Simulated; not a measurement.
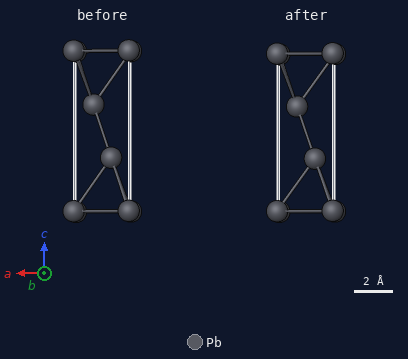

The structure of a crystal of Pb (a generated structure, set up in R-3m) before (left) and after (right) a relaxation, at one scale.

The picture is a ball-and-stick view of the cell of the calculation, seen from a free direction.

Case: stacking ABC.

Computed with DFT PBEsol, scalar-relativistic, plane waves, PAW.

The input:
```yaml
crystal:
  lattice:
    - [3.4724061162, 0.0, 0.0]
    - [-1.7362030581, 3.0071919089, 0.0]
    - [0.0, 0.0, 8.5882017721]
  atoms:
    - { symbol: Pb, position: [0.0, 0.0, 0.0] }
    - { symbol: Pb, position: [0.3333333333, 0.6666666667, 0.3333333333] }
    - { symbol: Pb, position: [0.6666666667, 0.3333333333, 0.6666666667] }
basis:
  ecutwfc: 420
kpoints:
  mp_grid: { grid: [15, 15, 6] }
hamiltonian:
  xc: pbesol
scf:
  occupations: { method: gaussian, width: 0.1 }
output:
  forces: true
  stress: true
  eigenvalues: true
  populations: true
  write_density: true
  write_potential: true
  elf: true
  volumetric_format: npy
relax:
  adjacent_minimum: "off"
  f_tol: 0.01
  max_steps: 45
  cell: { stress_tol: 0.05 }
```

Launched with:
```bash
dft run input.yaml --threads 1 --pin off --max-ram 2560MiB --backend cpu --events-out ev --progress --plain --runs-dir out
```

Q: What changed between the two?

A: The atoms keep their places relative to the cell (all moves are under 0.005 Å). The volume changes by +0.2 %, with a = b 3.472 → 3.508 Å (+1.0 %), c 8.588 → 8.432 Å (−1.8 %). Some distances before and after: Pb1–Pb1 3.472 → 3.508 Å, Pb1–Pb2 3.495 → 3.464 Å. The space group, which depends on the tolerance, stays R-3m (No. 166). The energy falls by 1.6 meV per atom in 3 accepted moves (5 points after the start). All forces vanish by symmetry, so only the cell relaxes. The pressure goes from 0.13 to 0.01 GPa. The line search rejected the trial step at point 2 of the run, counted from 0. At 1 point the geometry stayed and the basis and grid were re-selected for the new cell (energy shift of less than 0.05 meV per atom at most each time). The run took 2.4 min on 1 thread of Intel(R) Xeon(R) Platinum 8259CL CPU @ 2.50GHz (Skylake/Cascade Lake), with other jobs on the host, peak memory 0.67 GiB.
